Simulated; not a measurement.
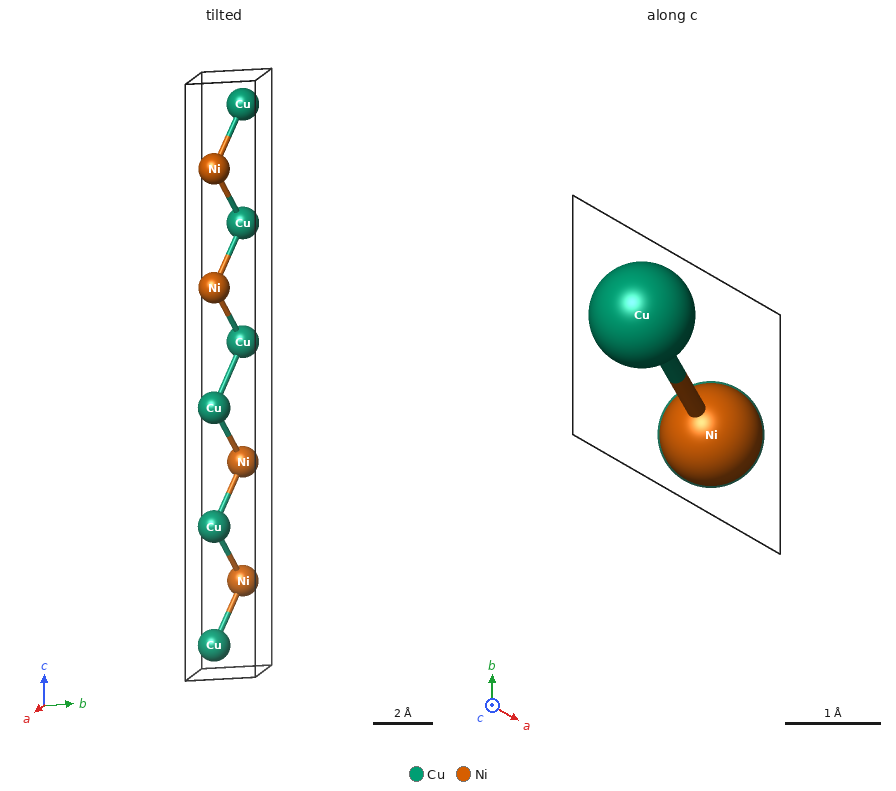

Structure drawing (ball-and-stick), viewed slightly off an axis and along the c axis. Lines trace the edges of the conventional unit cell. Cell: a = 2.52 Å, b = 2.52 Å, c = 20.86 Å, α = 90.00°, β = 90.00°, γ = 120.00°.

It goes back to a structure type filled with these elements by a generator (whether the compound takes this form wasn't checked). Earlier steps of the study, as a rule a relaxation of our own, may have changed the cell and positions, so they can lie some per cent off the listed ones. It was the input of a calculation with the program.

### Give a description of the structure.

Composition: Cu3Ni2. The lattice is primitive hexagonal and the space group P6_3/mmc (No. 194). The cell comprises 2 formula units: 6 Cu, 4 Ni. Ni bonds to six Cu and six Ni in an anticuboctahedral arrangement (about 2.5 Å to Cu, 2.5 Å to Ni). Cu takes two kinds of site: 4f with nine Cu and three Ni in an anticuboctahedral arrangement (about 2.5 to 2.6 Å to Cu, 2.5 Å to Ni); 2d with six Cu and six Ni in an anticuboctahedral arrangement (about 2.5 Å to Cu, 2.5 Å to Ni). The bonds build a three-dimensional framework.

Method used: DFT PBE, scalar-relativistic, plane waves, PAW. It ran with a cutoff energy of 420 eV, an 18×18×2 grid in reciprocal space, Gaussian smearing of 0.1 eV, no spin polarisation (a spin-restricted run, not always the ground state).

### Is the electronic structure metallic or gapped?

No gap: in this calculation bands cross the Fermi level.

### What net charge does each kind of atom have (Bader)?

Cu +0.03 e; Ni -0.05 e.

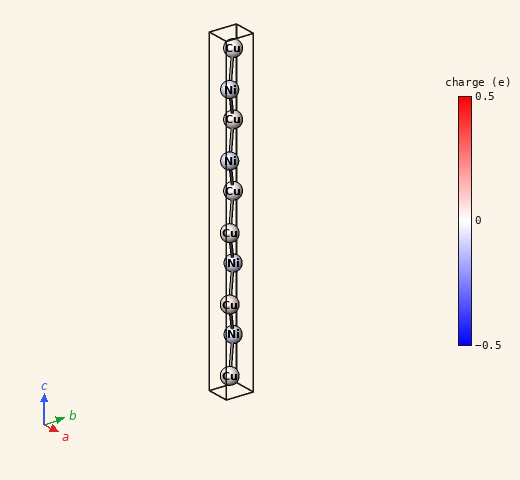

The atoms coloured by those charges. The run's cell of 10 atoms is drawn.

### Is this the optimised geometry for these settings?

Yes. All forces vanish to within 0.01 eV/Å. The pressure is 0.0 GPa, close to zero.

Run time: the PBE single point behind this (10 atoms in its input) took 79 s of wall time on 4 threads of Arm Neoverse V1, with a peak memory of 1.4 GiB. Command: `dft run input.yaml --threads 4 --pin off --max-ram 8192MiB --backend cpu --events-out ev --progress --plain --runs-dir out`. The host was shared, and the program was a development build.
